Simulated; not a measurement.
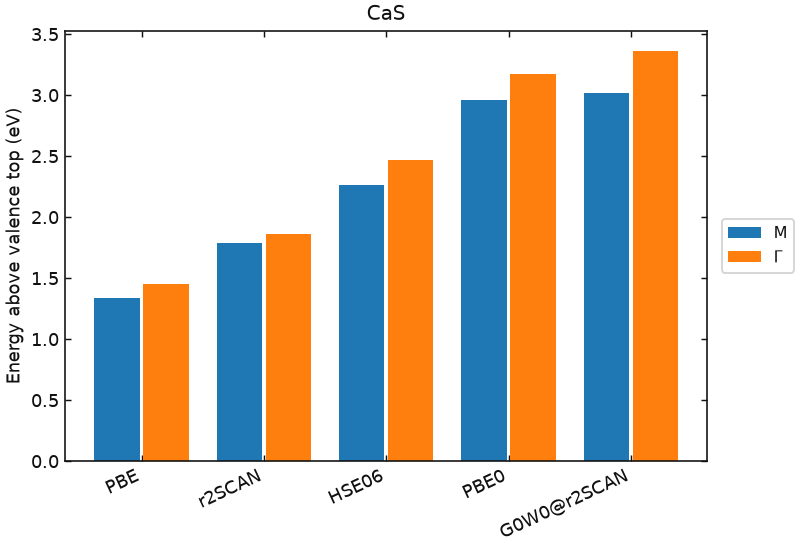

Lowest conduction level at each named k point, counted from the valence-band top at M, by several methods on one cell of CsCl-type CaS, space group Pm-3m, 2 atoms in the cell, relaxed with r2SCAN; cubic a = 3.477 Å. All runs are without spin-orbit coupling and carry no moments.

| method | program | M (eV) | Γ (eV) |
| --- | --- | --- | --- |
| PBE | unnamed code | 1.34 | 1.45 |
| r2SCAN | unnamed code | 1.79 | 1.86 |
| HSE06 | unnamed code | 2.26 | 2.47 |
| PBE0 | unnamed code | 2.96 | 3.17 |
| G0W0@r2SCAN | unnamed code | 3.02 | 3.36 |

> What does G0W0@HSE06 give? It was run as: HSE06, built-in PAW set, 6×6×6 k mesh, 420 eV cutoff, fixed occupations, G0W0 with empty bands 230, screening cutoff 180 eV and frequency treatment contour deformation.

It starts from HSE06, whose row gives 2.26 eV at M. G0W0@HSE06 gives 3.13 eV at M and 3.53 eV at Γ, which is +0.87 eV from HSE06 at M.

> Does G0W0@HSE06 shift these levels rigidly from HSE06?

The shifts are +0.87 eV at M and +1.06 eV at Γ: a spread of 0.19 eV on a mean of 0.96 eV, so one shift describes them only roughly. Over all 7 corrected points, named or not, the shifts from that run's own start go from +0.88 to +1.17 eV.

> How do the methods rank at M?

From low to high: PBE 1.34, r2SCAN 1.79, HSE06 2.26, PBE0 2.96, G0W0@r2SCAN 3.02, G0W0@HSE06 3.13 eV. Too close to rank are PBE0 against G0W0@r2SCAN (different cutoffs).

Settings. PBE: built-in PAW set, 8×8×8 k mesh, 420 eV cutoff, Fermi-Dirac smearing of 0.02 eV. r2SCAN: built-in PAW set, 8×8×8 k mesh, 500 eV cutoff, fixed occupations. HSE06: built-in PAW set, 6×6×6 k mesh, 420 eV cutoff, fixed occupations. PBE0: built-in PAW set, 6×6×6 k mesh, 420 eV cutoff, fixed occupations. G0W0@r2SCAN: r2SCAN, built-in PAW set, 6×6×6 k mesh, 500 eV cutoff, fixed occupations, G0W0 with empty bands 230, screening cutoff 180 eV and frequency treatment contour deformation.

These are six of the 12 methods that were run on this cell. The usual form of CaS is rocksalt. r2SCAN, HSE06, PBE0, G0W0@r2SCAN and G0W0@HSE06: the PAW data sets were made with another functional. LDA, GGA and most meta-GGA functionals understate gaps. HSE06 and PBE0: the k mesh is thin for exact exchange. G0W0@r2SCAN and G0W0@HSE06: the k mesh is thin for GW. The GW values are at finite bands, cutoffs and mesh, short of the basis limit.

Run times: 6 timed runs behind this (inputs of 2 atoms) took 0.93 to 37 s of wall time each (median 13 s), on 2 threads of AMD EPYC 7R13 (Zen 3) or AMD EPYC 7R43 (Zen 3), plus one NVIDIA H100 GPU for 2 of the runs. Among them: PBE band structure, 0.93 s on 2 threads; r2SCAN single point, 2.5 s on 2 threads; PBE0 single point, 28 s on 2 threads; HSE06 single point, 37 s on 2 threads. Launch command of the longest: `dft run input.yaml --threads 2 --pin off --max-ram 2211MiB --backend cpu --events-out ev --progress --plain --runs-dir out`. The times give a sense of scale, and aren't a controlled comparison. The hosts were shared, so the times are rough. The program was a development build.
